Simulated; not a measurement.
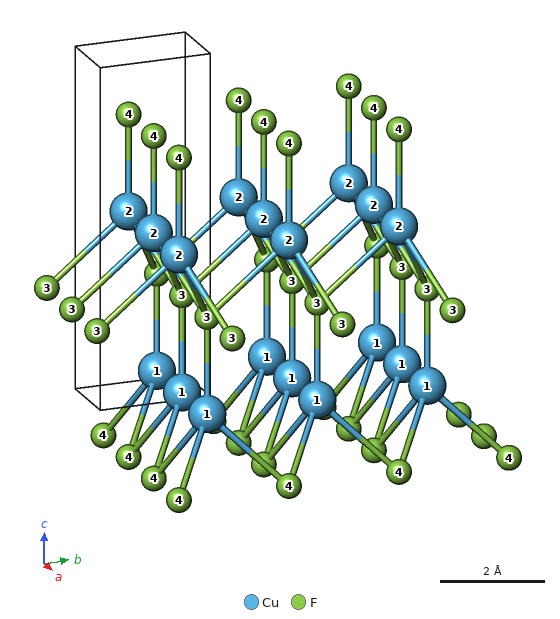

Reference structure: solid CuF (built on the wurtzite type) at its r2SCAN-relaxed geometry. The picture is a ball-and-stick view of the cell of the calculation, repeated 3 × 3 × 1 with one cell outlined, seen slightly off an axis.

The calculation used DFT, r2SCAN, plane waves, PAW. (plane-wave cutoff 500 eV; k-point mesh 12 × 12 × 4; occupations fermi dirac; smearing width 0.02 eV; no spin polarisation)

The variant: The cell is strained by −0.4 % along c and +1.0 % across it (volume +1.6 %). The atoms and the free axis were relaxed with r2SCAN under that strain, and this is a single point on that geometry.

### Predict the response.

The energy changes by less than 1 meV per atom. Pressure: 0.0 GPa before, −0.7 GPa after. The principal stresses (compression positive) are 0.0 GPa along c and −1.0 GPa across it. The forces stay under 0.01 eV/Å. The band gap stays at 0.36 eV. The space group stays P6_3mc (No. 186).

Of two timed runs behind this (r2SCAN single point; inputs of 4 atoms), the shorter took 18 s of wall time and the longer 24 s, on 2 threads (processor not recorded). The program was a development build.
